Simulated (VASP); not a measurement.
## Si: band-structure calculation

Si (2 atoms in the cell), computed with DFT, r2SCAN, plane waves, PAW (VASP 6.6.1).

The structure was built on a prototype by a generator. The geometry comes from this level: r2SCAN (a point of a series of strains). It belongs to a series of runs on one base structure; here: epitaxial_xy strain +1.0%.

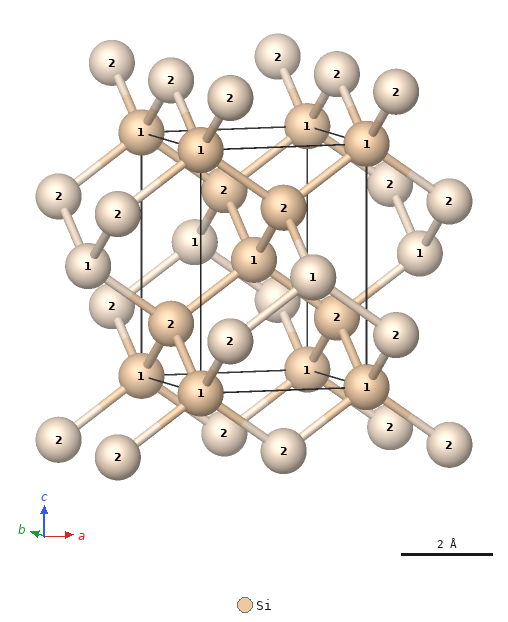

The structure (ball-and-stick view of the cell 2 times as large as that of the calculation, set on its symmetry axes, seen slightly off an axis; neighbours outside the cell are drawn fainter; atoms are numbered from 1 in the order of the input). Near neighbours in the crystal (not all of them lie inside the picture): Si has 4 Si at 2.37 Å.

## Key numbers

| quantity | value |
| --- | --- |
| outcome | converged |
| space group (tolerance 0.01 Å) | I4₁/amd (141) |
| electrons treated | 8 |
| free energy | −17.5418 eV |
| Fermi energy | 5.725 eV |
| band gap | 0.61 eV |
| pressure | −1.42 GPa |
| largest force (length of the vector) | under 0.001 eV/Å |
| hardware | 1 CPU thread, shared host |
| wall time | 70 s |
| peak memory | 0.17 GiB |

## INCAR
```
ENCUT = 520.000000
SIGMA = 0.010000
EDIFF = 1.00e-07
ALGO = Normal
METAGGA = R2SCAN
PREC = Accurate
IBRION = -1
ISIF = 2
ISMEAR = 0
NBANDS = 11
NELM = 120
NSW = 0
LASPH = .TRUE.
LCHARG = .TRUE.
LELF = .TRUE.
LWAVE = .FALSE.
LREAL = .FALSE.
```

## KPOINTS
```
KPOINTS created by Atomic Simulation Environment
0
Gamma
8 8 8
0 0 0
```

## KPOINTS_OPT
```
special points
7
Reciprocal
0.0000000000 0.0000000000 0.0000000000 1
0.5000000000 0.0000000000 0.5000000000 1
0.6250000000 0.2500000000 0.6250000000 1
0.3750000000 0.3750000000 0.7500000000 1
0.5000000000 0.5000000000 0.5000000000 1
0.5000000000 0.2500000000 0.7500000000 1
0.4166670000 0.4166670000 0.0000000000 1
```

## POSCAR
```
Si
 1.0000000000000000
     0.0000000000000000    2.7493400846000000    2.7022135923000001
     2.7493400846000000    0.0000000000000000    2.7022135923000001
     2.7493400846000000    2.7493400846000000    0.0000000000000000
 Si
   2
Cartesian
  0.0000000000000000  0.0000000000000000  0.0000000000000000
  1.3746700423000000  1.3746700423000000  1.3511067961500001
```

Command:
```bash
mpirun -np 1 vasp_std
```

## OSZICAR
```
N       E                     dE             d eps       ncg     rms          rms(c)
DAV:   1    -0.151045604796E+01   -0.15105E+01   -0.33586E+03  1306   0.582E+02
DAV:   2    -0.181955376817E+02   -0.16685E+02   -0.15830E+02  1711   0.837E+01
DAV:   3    -0.187066660285E+02   -0.51113E+00   -0.50975E+00  1707   0.123E+01
DAV:   4    -0.187100622436E+02   -0.33962E-02   -0.33957E-02  1544   0.127E+00
DAV:   5    -0.187100945915E+02   -0.32348E-04   -0.32348E-04  1651   0.116E-01    0.590E+00
DAV:   6    -0.175434252100E+02    0.11667E+01   -0.12912E-01  1465   0.211E+00    0.404E+00
DAV:   7    -0.175425574179E+02    0.86779E-03   -0.14134E-01  1406   0.183E+00    0.299E-01
DAV:   8    -0.175417066410E+02    0.85078E-03   -0.56492E-03  1478   0.414E-01    0.398E-01
DAV:   9    -0.175418239037E+02   -0.11726E-03   -0.33343E-04  1548   0.143E-01    0.471E-02
DAV:  10    -0.175418393622E+02   -0.15459E-04   -0.77110E-06  1512   0.208E-02    0.148E-02
DAV:  11    -0.175418423820E+02   -0.30198E-05   -0.14560E-06  1532   0.798E-03    0.322E-03
DAV:  12    -0.175418424374E+02   -0.55325E-07   -0.73584E-08  1058   0.170E-03
   1 F= -.17541842E+02 E0= -.17541842E+02  d E =-.369184E-51
       N       E                     dE             ncg
DAV:   1     0.137591034722E+04   -0.15943E+04      154
DAV:   2     0.124495497626E+04   -0.13096E+03      243
DAV:   3     0.124088048289E+04   -0.40745E+01      203
DAV:   4     0.124084796800E+04   -0.32515E-01      183
DAV:   5     0.124084766185E+04   -0.30615E-03      203
DAV:   6     0.124084765770E+04   -0.41455E-05      199
DAV:   7     0.124084765765E+04   -0.51680E-07      203
```

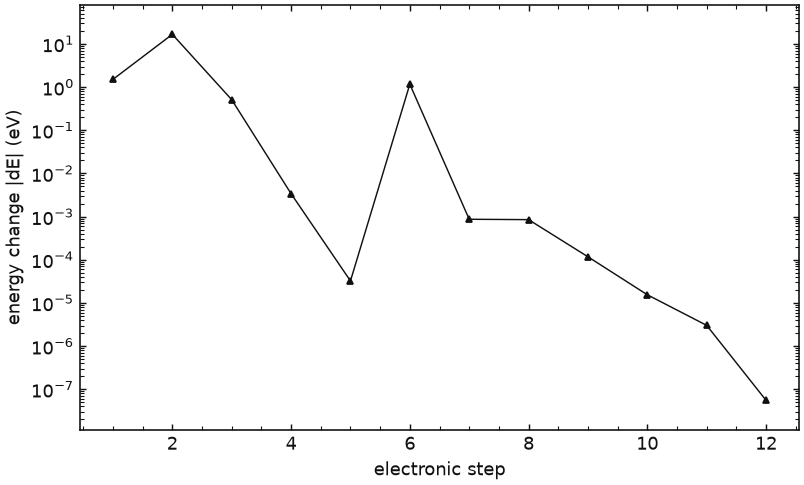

Convergence of the self-consistent field: energy change |dE| against the electronic step. It takes 12 electronic steps. The density is held fixed in the first few steps, and dE rises again when its update begins.

## Parts of OUTCAR
```
k-points           NKPTS =     59   k-points in BZ     NKDIM =     59   number of bands    NBANDS=     11

   NELECT =       8.0000    total number of electrons

   dimension x,y,z NGX =    30 NGY =   30 NGZ =   30
   dimension x,y,z NGXF=    60 NGYF=   60 NGZF=   60

  energy-cutoff  :      520.00
  volume of cell :       40.85
      direct lattice vectors                 reciprocal lattice vectors
     0.000000000  2.749340085  2.702213592    -0.181861823  0.181861823  0.185033486
     2.749340085  0.000000000  2.702213592     0.181861823 -0.181861823  0.185033486
     2.749340085  2.749340085  0.000000000     0.181861823  0.181861823 -0.185033486

 k-points in reciprocal lattice and weights: KPOINTS created by Atomic Simulation Env
   0.00000000  0.00000000  0.00000000       0.002
   0.12500000  0.00000000  0.00000000       0.016
   0.25000000  0.00000000  0.00000000       0.016
   0.37500000 -0.00000000  0.00000000       0.016
   0.50000000  0.00000000  0.00000000       0.008
   0.12500000  0.12500000  0.00000000       0.004
   0.25000000  0.12500000  0.00000000       0.016
   0.37500000  0.12500000  0.00000000       0.016
   0.50000000  0.12500000  0.00000000       0.016
  -0.37500000  0.12500000  0.00000000       0.016
  -0.25000000  0.12500000  0.00000000       0.016
  -0.12500000  0.12500000  0.00000000       0.008
   0.25000000  0.25000000  0.00000000       0.004
   0.37500000  0.25000000  0.00000000       0.016
   0.50000000  0.25000000  0.00000000       0.016
  -0.37500000  0.25000000  0.00000000       0.016
  -0.25000000  0.25000000  0.00000000       0.008
   0.37500000  0.37500000  0.00000000       0.004
   0.50000000  0.37500000  0.00000000       0.016
  -0.37500000  0.37500000  0.00000000       0.008
   0.50000000  0.50000000  0.00000000       0.002
   0.12500000  0.00000000  0.12500000       0.008
   0.25000000  0.00000000  0.12500000       0.031
   0.37500000  0.00000000  0.12500000       0.031
   0.50000000  0.00000000  0.12500000       0.031
  -0.37500000  0.00000000  0.12500000       0.031
  -0.25000000  0.00000000  0.12500000       0.031
  -0.12500000  0.00000000  0.12500000       0.016
   0.37500000  0.25000000  0.12500000       0.016
   0.50000000  0.25000000  0.12500000       0.031
  -0.37500000  0.25000000  0.12500000       0.031
  -0.25000000  0.25000000  0.12500000       0.031
  -0.12500000  0.25000000  0.12500000       0.016
   0.50000000  0.37500000  0.12500000       0.016
  -0.37500000  0.37500000  0.12500000       0.031
  -0.25000000  0.37500000  0.12500000       0.016
  -0.37500000  0.50000000  0.12500000       0.008
   0.25000000  0.00000000  0.25000000       0.008
   0.37500000 -0.00000000  0.25000000       0.031
   0.50000000  0.00000000  0.25000000       0.031
  -0.37500000  0.00000000  0.25000000       0.031
  -0.25000000  0.00000000  0.25000000       0.016
   0.37500000  0.12500000  0.25000000       0.016
   0.50000000  0.12500000  0.25000000       0.031
  -0.37500000  0.12500000  0.25000000       0.016
  -0.37500000  0.37500000  0.25000000       0.016
  -0.25000000  0.37500000  0.25000000       0.031
  -0.12500000  0.37500000  0.25000000       0.016
  -0.25000000  0.50000000  0.25000000       0.008
   0.37500000  0.00000000  0.37500000       0.008
   0.50000000  0.00000000  0.37500000       0.031
  -0.37500000  0.00000000  0.37500000       0.016
   0.50000000  0.12500000  0.37500000       0.016
  -0.37500000  0.12500000  0.37500000       0.031
  -0.25000000  0.12500000  0.37500000       0.016
  -0.12500000  0.50000000  0.37500000       0.008
   0.50000000  0.00000000  0.50000000       0.004
  -0.37500000  0.12500000  0.50000000       0.008
  -0.25000000  0.25000000  0.50000000       0.004

 E-fermi :   5.7250

 k-point     1 :       0.0000    0.0000    0.0000
  band No.  band energies     occupation
      1      -6.8477      2.00000
      2       5.4951      2.00000
      3       5.4951      2.00000
      4       5.6216      2.00000
      5       8.2398      0.00000
      6       8.3110      0.00000
      7       8.3110      0.00000
      8       9.2758      0.00000
      9      13.4936      0.00000
     10      13.8112      0.00000
     11      14.1470      0.00000

 k-point     2 :       0.1250    0.0000    0.0000
  band No.  band energies     occupation
      1      -6.6364      2.00000
      2       3.9077      2.00000
      3       5.1883      2.00000
      4       5.2891      2.00000
      5       8.2760      0.00000
      6       8.7156      0.00000
      7       8.7464      0.00000
      8      10.6200      0.00000
      9      13.0585      0.00000
     10      13.3058      0.00000
     11      14.9289      0.00000

 k-point     3 :       0.2500    0.0000    0.0000
  band No.  band energies     occupation
      1      -6.0205      2.00000
      2       1.5048      2.00000
      3       4.6804      2.00000
      4       4.8114      2.00000
      5       7.8256      0.00000
      6       9.2568      0.00000
      7       9.3059      0.00000
      8      12.9022      0.00000
      9      13.1222      0.00000
     10      13.2043      0.00000
     11      15.1754      0.00000

 k-point     4 :       0.3750   -0.0000    0.0000
  band No.  band energies     occupation
      1      -5.0989      2.00000
      2      -0.5831      2.00000
      3       4.3222      2.00000
      4       4.4800      2.00000
      5       7.4627      0.00000
      6       9.1825      0.00000
      7       9.3119      0.00000
      8      13.9880      0.00000
      9      14.5406      0.00000
     10      14.6519      0.00000
     11      15.8375      0.00000

 k-point     5 :       0.5000    0.0000    0.0000
  band No.  band energies     occupation
      1      -4.4463      2.00000
      2      -1.6342      2.00000
      3       4.1986      2.00000
      4       4.3668      2.00000
      5       7.3332      0.00000
      6       9.0670      0.00000
      7       9.2131      0.00000
      8      13.8442      0.00000
      9      16.5394      0.00000
     10      16.7485      0.00000
     11      17.2878      0.00000

 [... the levels of 53 k-points are left out ...]

 k-point    59 :      -0.2500    0.2500    0.5000
  band No.  band energies     occupation
      1      -2.4154      2.00000
      2      -2.4154      2.00000
      3       1.5947      2.00000
      4       1.5947      2.00000
      5      10.2761      0.00000
      6      10.2761      0.00000
      7      11.0555      0.00000
      8      11.0555      0.00000
      9      16.4722      0.00000
     10      16.4722      0.00000
     11      19.0393      0.00000

  Total       -0.5146310     -0.5146310     -0.0566996      0.0000000     -0.0000000      0.0000000
  in kB      -20.1836621    -20.1836621     -2.2237399      0.0000000     -0.0000000      0.0000000
  external PRESSURE =     -14.1970214 kB  Pullay stress =       0.0000000 kB

 POSITION                                       TOTAL-FORCE (eV/Angst)
 -----------------------------------------------------------------------------------
      0.00000      0.00000      0.00000         0.000000      0.000000      0.000000
      1.37467      1.37467      1.35111        -0.000000     -0.000000      0.000000
 -----------------------------------------------------------------------------------
    total drift:                               -0.000000     -0.000000     -0.000000

  FREE ENERGIE OF THE ION-ELECTRON SYSTEM (eV)
  ---------------------------------------------------
  free  energy   TOTEN  =       -17.5418424374 eV

  energy  without entropy=      -17.5418424374  energy(sigma->0) =      -17.54184244
```

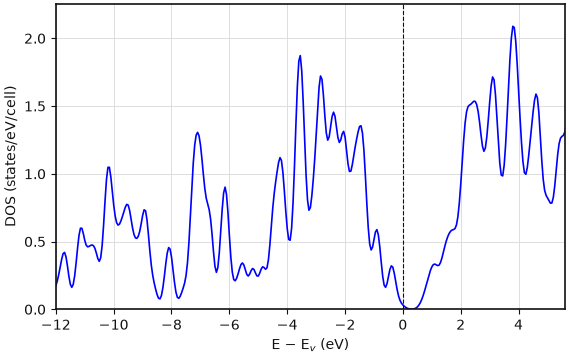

Density of states (the curve is built from the levels of the k mesh with Gaussians 0.3 eV wide, which also blur the band edges), with energies from the valence-band top. There is a gap of 0.61 eV on the k-point mesh. Small ripples come from the finite k-point mesh.

Hardware: one MPI rank of Intel Xeon Platinum 8488C. The machine was shared with other jobs.
